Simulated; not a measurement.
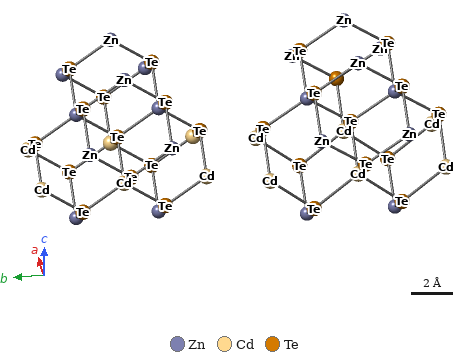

Two geometries of a crystal of Zn₅CdTe₆ (a generated structure, set up in P-4m2) (coarse preliminary run), drawn at one scale. One is the start of a relaxation, the other its converged end. Style: ball-and-stick. Shown: the atoms within 5.8 Å of the atom that moves most (axes of the cell of the calculation), from a free direction.

Level of theory: DFT PBE, scalar-relativistic, plane waves, PAW. Set-up: plane-wave cutoff 420 eV; k-point mesh 4 × 4 × 1; occupations gaussian; smearing width 0.1 eV; no spin polarisation; cell and atoms relaxed; force threshold 0.04 eV/Å; at most 70 steps.

### Which one is relaxed?

The right one is the relaxed one. The energy falls by 200 meV per atom in 3 accepted moves (4 points after the start). Largest force component: 2 eV/Å at the start, 0.016 eV/Å at the end. Pressure: 12.65 GPa at the start and −0.06 GPa at the end. At 1 point the geometry stayed and the basis and grid were re-selected for the new cell (energy shift of 1.7 meV per atom at most each time). The largest moves relative to the cell, 0.21 Å, are those of Te atoms. Largest moves by element: Te 0.21 Å, Zn 0.16 Å. Cd stays in place. Cell: a = b 4.157 → 4.437 Å (+6.7 %), c 17.635 → 18.681 Å (+5.9 %). Volume +20.7 %. Among the contacts that change: Cd–Te 2.545 → 2.838 Å, Te–Zn 2.545 → 2.686 Å. Among the angles between lasting bonds that change: Cd–Te–Cd 109.5° → 102.8°, Te–Cd–Te 109.5° → 102.8°, Te–Cd–Te 109.5° → 112.9°. The space group stays P-4m2 (No. 115). Cost: 89 s on 1 thread of Intel(R) Xeon(R) Platinum 8259CL CPU @ 2.50GHz (Skylake/Cascade Lake), with other jobs on the host, peak memory 0.73 GiB.
